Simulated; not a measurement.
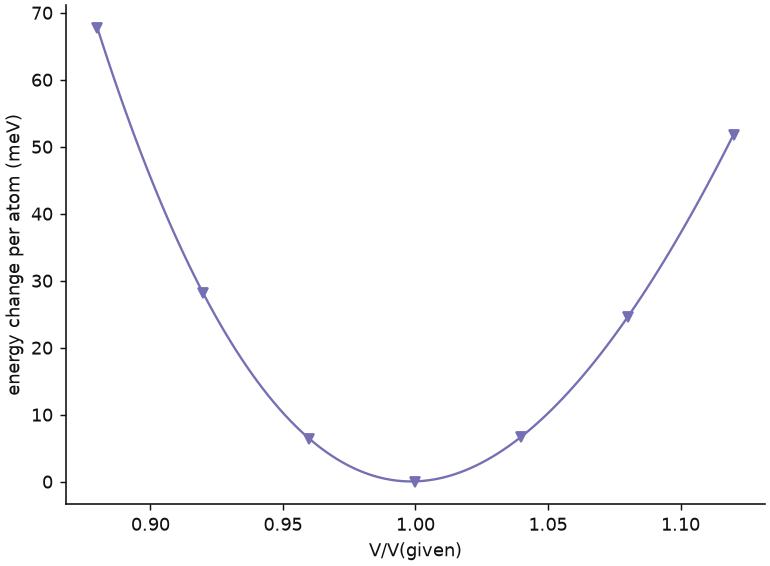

The picture above shows the energy change per atom against V/V(given).

Calculation: plane-wave DFT, scalar-relativistic PAW made under PBE with cores redone for the functional, no dispersion; the given relaxed cell is scaled uniformly, energy at zero smearing counts from the unscaled cell, pressure at the given Fermi-Dirac smearing is positive in compression. Level: PBE, spin-polarised. The state reached is without moments.

> For which of these solids was it computed?
A. La, P6_3/mmc (No. 194), 37.7 Å³/atom
B. Ti, Fm-3m (No. 225), 17.4 Å³/atom
C. Y, Im-3m (No. 229), 33.0 Å³/atom

C, Y: energy change per atom from 0.00 meV to 67.70 meV, V0 32.96 Å³/atom, B0 39.7 GPa. The others give: Ti, energy change per atom from 0 meV to 102 meV, V0 17.39 Å³/atom, B0 108 GPa; La, energy change per atom from 0.00 meV to 45.89 meV, V0 37.54 Å³/atom, B0 25.4 GPa.

For La, limits of the calculation: search for a lower magnetic state is off.

For Ti, limits of the calculation: search for a lower magnetic state is off.

For Y, limits of the calculation: search for a lower magnetic state is off.

Run times: 21 timed runs behind this (PBE equation of state) took 1.8 to 13 s of wall time each (median 2.9 s), on 2 threads of Arm Neoverse V1 or Arm Neoverse V2. Launch command: `dft run input.yaml --threads 2 --pin off --max-ram 6144MiB --backend cpu --events-out ev --progress --plain --runs-dir out`. The hosts were shared with other jobs. The program was a development build.
